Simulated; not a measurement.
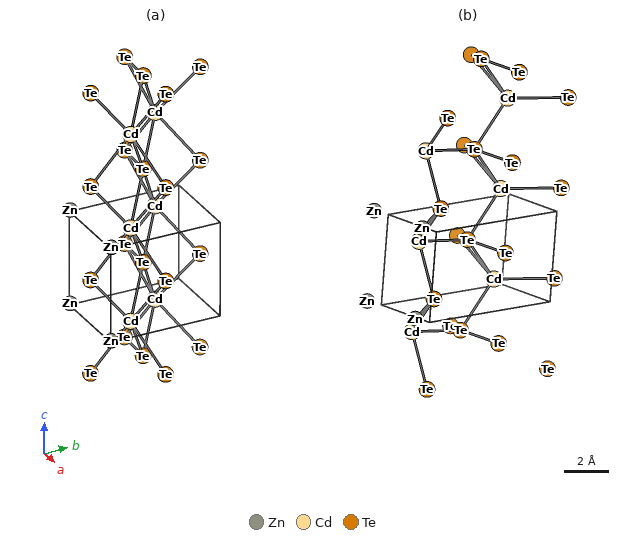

The structure of crystalline ZnCd2Te3 (built on the YB2Ru3-191 type type) before (left) and after (right) a relaxation, at one scale.

The picture is a ball-and-stick view of the cell of the calculation, repeated 1 × 1 × 2 with one cell outlined, seen slightly off an axis.

Case: shaken.

All numbers below come from DFT, PBEsol, plane waves, PAW.

Input
```yaml
crystal:
  lattice:
    - [7.0374668182, 0.0030920227, 0.0117658557]
    - [-3.5160556438, 6.1699743233, -0.0392517159]
    - [0.0072557525, -0.0237612202, 4.4163868668]
  atoms:
    - { symbol: Zn, position: [0.0006964759, 0.0072204133, 0.0142560865] }
    - { symbol: Cd, position: [0.3295913573, 0.6580867428, 0.006674214] }
    - { symbol: Cd, position: [0.6557260279, 0.312268109, -0.0006211199] }
    - { symbol: Te, position: [0.5071460103, 0.0030171517, 0.4692191396] }
    - { symbol: Te, position: [0.013345016, 0.4982384493, 0.5213831048] }
    - { symbol: Te, position: [0.4953290905, 0.4871489736, 0.5164342274] }
kpoints:
  mp_grid: { grid: [6, 6, 4] }
hamiltonian:
  xc: pbesol
scf:
  occupations: { method: fermi_dirac, width: 0.05 }
relax:
  f_tol: 0.01
  cell: {}
  max_steps: 120
```

Command:
```bash
dft run input.yaml --threads 2 --pin off --max-ram 2211MiB --backend cpu --events-out ev --progress --plain --runs-dir out
```

**Describe what moved and what it gained.**

The run was cut off at its time limit before it had confirmed the relaxation, so the last structure need not be the relaxed one. Over 23 accepted moves (26 points after the start) the energy falls by 2.377 eV per cell of the calculation. Largest force component: 0.37 eV/Å at the start, 0.062 eV/Å at the end. The pressure goes from −0.64 to −0.02 GPa. The line search rejected the trial steps at points 15, 22, 25 of the run, counted from 0. The largest move relative to the cell is that of Cd3, 2.12 Å along [−1 −1 −1]. By element the largest moves are Cd 2.12 Å, Te 1.81 Å, Zn 1.06 Å. The drawn cell changes as follows: a 7.037 → 6.217 Å (−11.7 %), b 7.102 → 6.927 Å (−2.5 %), c 4.416 → 4.393 Å (−0.5 %), β 89.8° → 77.8°, γ 119.7° → 106.5°; the volume changes by −7.7 %. Among the contacts that change: Cd3–Te5 3.174 → 5.866 Å, Cd3–Te6 3.056 → 4.928 Å, Te4–Te5 3.559 → 5.340 Å, Cd2–Te4 3.206 → 4.861 Å. New bonds form, among them: Zn1–Te4 (3.99 → 2.63 Å), Zn1–Te5 (4.24 → 2.70 Å), Zn1–Te5 (4.31 → 2.75 Å). Bonds break, among them: Cd2–Te4 (3.21 → 4.86 Å), Cd3–Te6 (3.06 → 4.93 Å). Among the angles between lasting bonds that change: Cd2–Te4–Cd3 172.8° → 73.2°, Te4–Cd2–Te5 73.9° → 129.4°, Cd2–Te6–Cd3 178.4° → 136.9°. The space group stays P1 (No. 1). Cost: 25 min on 2 threads of Arm Neoverse V1, on a shared host, peak memory 1 GiB.
